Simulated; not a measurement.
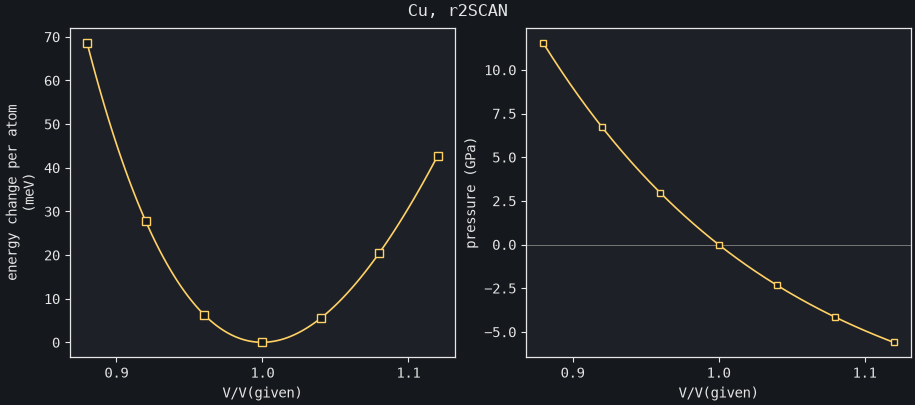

The plot gives the computed energy change per atom and pressure against V/V(given) for Cu, space group Fd-3m (No. 227).

Structure:
```
Cu
1.0
     0.00000    2.62456    2.62456
     2.62456    0.00000    2.62456
     2.62456    2.62456    0.00000
Cu
2
Cartesian
  0.6561 0.6561 0.6561
  4.5930 4.5930 4.5930
```

Method: plane-wave DFT, scalar-relativistic PAW made under PBE with cores redone for the functional, no dispersion; the given relaxed cell is scaled uniformly, energy at zero smearing counts from the unscaled cell, pressure at the given Fermi-Dirac smearing is positive in compression. Level: r2SCAN, no spin polarisation.

wave cutoff 500 eV; smearing width 0.1 eV; k mesh 12×12×12.

V(given) is 18.08 Å³/atom.

### How stiff is the solid, and where is its volume at rest?

A third-order Birch–Murnaghan fit gives V0 = 18.07 Å³/atom, B0 = 65.6 GPa and B′ = 5.0.

### Read off the course of the pressure.

It falls from 11.52 GPa at V/V(given) 0.88 to −5.60 GPa at 1.12, and changes sign near 1.00.

Cost: 7 timed runs behind this (r2SCAN equation of state; inputs of 2 atoms) took 11 to 15 s of wall time each (median 12 s), on one thread of Intel Xeon Platinum 8259CL (Skylake/Cascade Lake). The hosts were shared, and the program was a development build.
